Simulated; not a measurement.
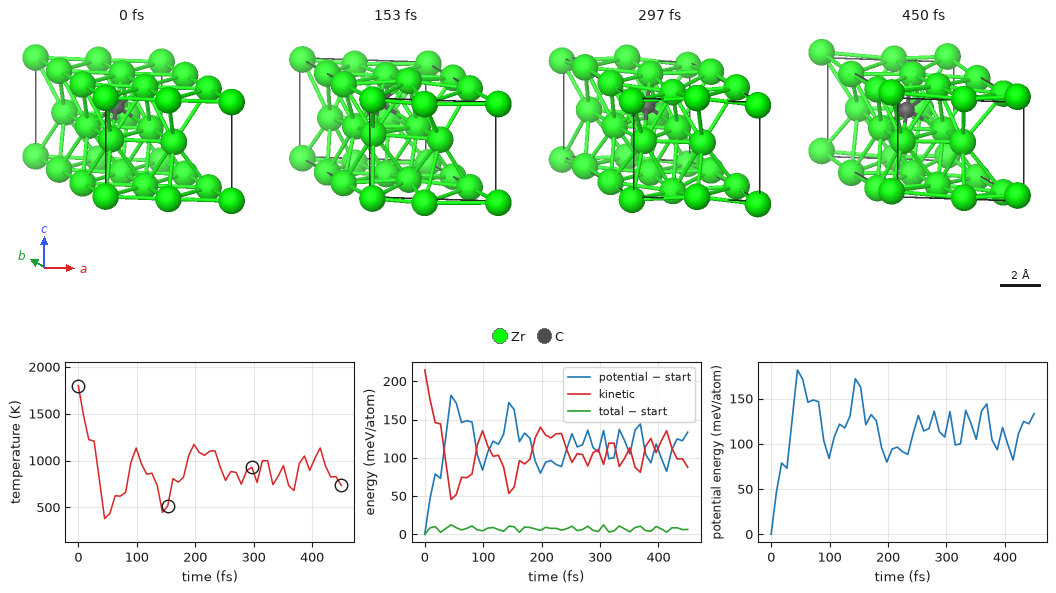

Molecular dynamics of Zr with an interstitial C (13 atoms in the cell), 450 fs long. Frames and the history of the run. A ball-and-stick model of the simulation cell, seen slightly off an axis. Bonds to atoms that aren't drawn are left out.

The calculation used DFT PBE-D3(BJ), scalar-relativistic, plane waves, PAW. Set-up: plane-wave cutoff 420 eV; k-point mesh 3 × 2 × 3; Fermi-Dirac smearing 0.1 eV; low-accuracy preset; constant energy (NVE); velocities drawn for 1800 K; time step 9 fs.

> What do the frames and curves show?

Root-mean-square distances from the starting positions over the second half, with the common drift of all atoms taken out: C 0.24 Å, Zr 0.21 Å. That is small against the typical shortest distance between atoms in the first frame, about 2.3 Å: the atoms vibrate about their sites and the arrangement holds. Over the second half the temperature averages 898 K (spread ±124 K). The first frame carries almost no forces, so kinetic energy first flows into potential energy: the temperature drops from 1800 to 381 K within 45 fs, and without a thermostat its mean stays below the start. The potential energy in the second half lies on average 115 meV per atom above the first frame. The total energy moves between 0 and 12 meV per atom from its start, in jumps that begin near 0 fs. That is too much for reliable dynamics. The time step of 9 fs is long for the fastest vibrations here (lightest element carbon).

Limits of the set-up: the k-point mesh may be coarse for a cell with partly filled bands; the program's low-accuracy preset was used; the periodic images lie only 5.1 Å apart, so the values are limited by the cell's size.

The PBE-D3(BJ) dynamics run behind this (13 atoms in its input) took 22 min on 2 threads of Arm Neoverse N1. Launch command: `dft run input.yaml --threads 2 --pin off --max-ram 5120MiB --backend cpu --events-out ev --progress --plain --runs-dir out`. The host was shared with other jobs. The program was a development build.
